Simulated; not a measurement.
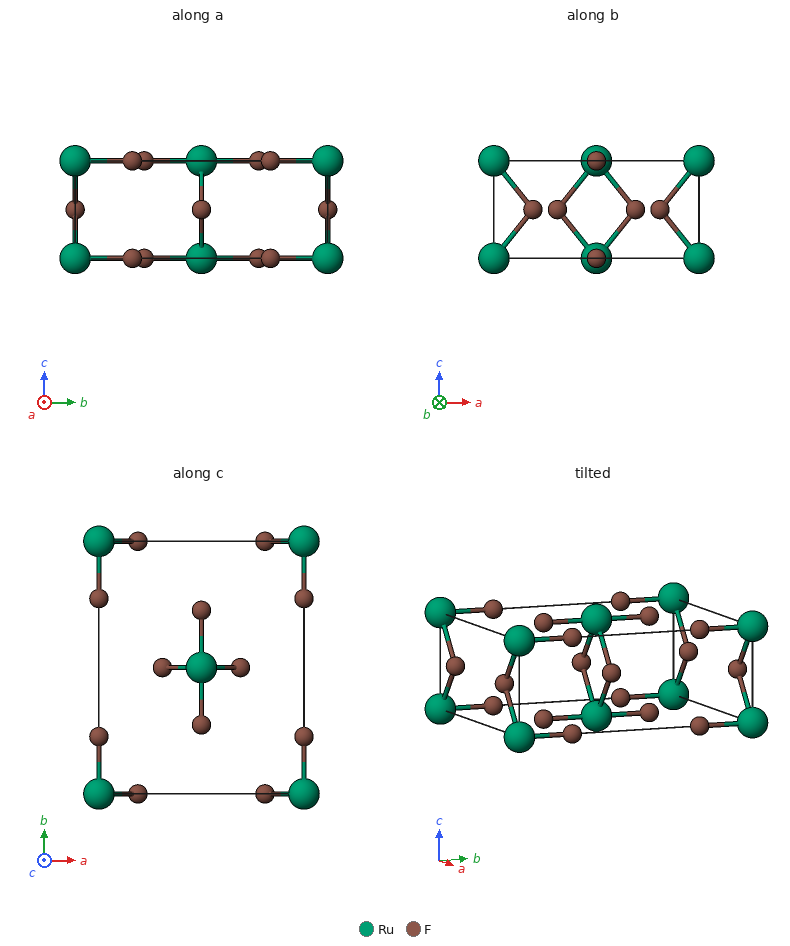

Structure drawing (ball-and-stick), viewed along the a axis, along the b axis, along the c axis and slightly off an axis. Lines trace the edges of the conventional unit cell.

Lattice parameters: a = 6.6274 Å, b = 8.1631 Å, c = 3.1515 Å, α = 90.000°, β = 90.000°, γ = 90.000°.

> Record the structure as a CIF in P1 with every atom of the cell, with free fractional coordinates to two decimals.

```cif
data_structure
_symmetry_space_group_name_H-M 'P 1'
_symmetry_Int_Tables_number 1
_cell_length_a 6.6274
_cell_length_b 8.1631
_cell_length_c 3.1515
_cell_angle_alpha 90.000
_cell_angle_beta 90.000
_cell_angle_gamma 90.000
_cell_volume 170.50
loop_
_atom_site_label
_atom_site_type_symbol
_atom_site_fract_x
_atom_site_fract_y
_atom_site_fract_z
_atom_site_occupancy
Ru1 Ru 0.00 0.00 0.00 1
F1 F 0.50 0.73 0.00 1
F2 F 0.50 0.27 0.00 1
F3 F 0.81 0.00 0.50 1
F4 F 0.19 0.00 0.50 1
Ru2 Ru 0.50 0.50 0.00 1
F5 F 0.00 0.23 0.00 1
F6 F 0.00 0.77 0.00 1
F7 F 0.31 0.50 0.50 1
F8 F 0.69 0.50 0.50 1
```

Provenance: a structure type filled with these elements by a generator (whether the compound takes this form wasn't checked). Earlier steps of the study may have refined or changed the cell and positions. It was set up as input for a calculation with the program.

Cost: the PBE phonon run behind this was stopped at its time limit after 14 min of wall time on one thread of Arm Neoverse V2, with a peak memory of 1.9 GiB. The command was `dft run input.yaml --threads 1 --pin off --max-ram 2560MiB --backend cpu --events-out ev --progress --plain --runs-dir out`. The host was shared with other jobs. The program was a development build.
